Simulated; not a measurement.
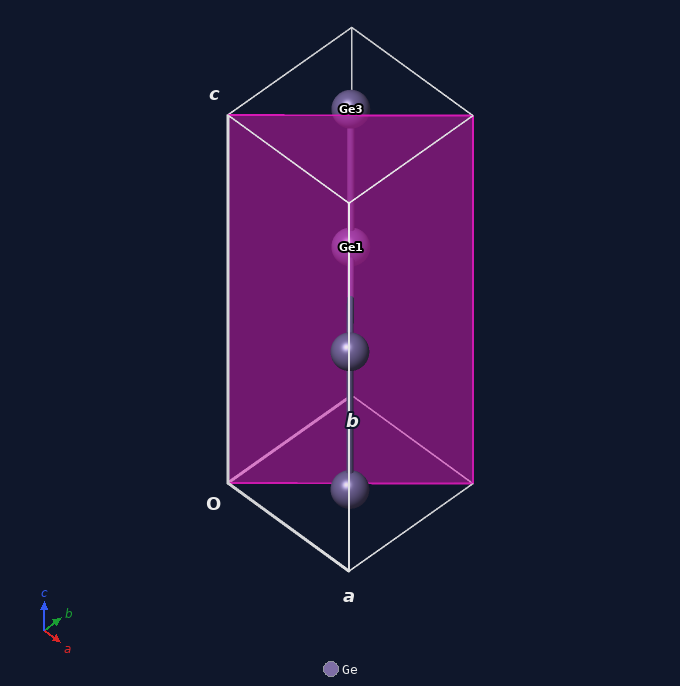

The shaded plane is a symmetry element of the crystal. Crystal: Ge, the input geometry of an electronic-structure calculation (not necessarily at equilibrium); the starting structure was generated, so it need not be a known form of this composition. All values are computed from the atomic coordinates in the standard setting (tolerance 0.002 Å).

a = 3.998 Å, b = 3.998 Å, c = 6.593 Å, α = 90.00°, β = 90.00°, γ = 120.00°.

```json
{"atom": "Ge1", "x": "0.3333", "y": "0.6667", "z": "0.5629"}
{"atom": "Ge2", "x": "0.6667", "y": "0.3333", "z": "0.0629"}
{"atom": "Ge3", "x": "0.3333", "y": "0.6667", "z": "0.9371"}
{"atom": "Ge4", "x": "0.6667", "y": "0.3333", "z": "0.4371"}
```

Is it a mirror or a glide plane, and what is the operation?

Answer. It is a glide plane with glide vector (0, 0, 1/2), parallel to (1 −1 0), through (1/2, 1/2, 1/2): x, y, z → y, x, z+1/2.

Onto which atom does it carry each atom (up to whole multiples of a, b and c)?

Answer. Ge1 → Ge2, Ge2 → Ge1, Ge3 → Ge4, Ge4 → Ge3.

What is the crystal's space group?

Answer. P6_3/mmc, No. 194.

Run time: the PBE single point behind this (4 atoms in its input) took 9.9 s (wall time) on 2 threads of Arm Neoverse N1, with a peak memory of 0.44 GiB. The command was `dft run input.yaml --threads 2 --pin off --max-ram 2211MiB --backend cpu --events-out ev --progress --plain --runs-dir out`. The host was shared, and the program was a development build.
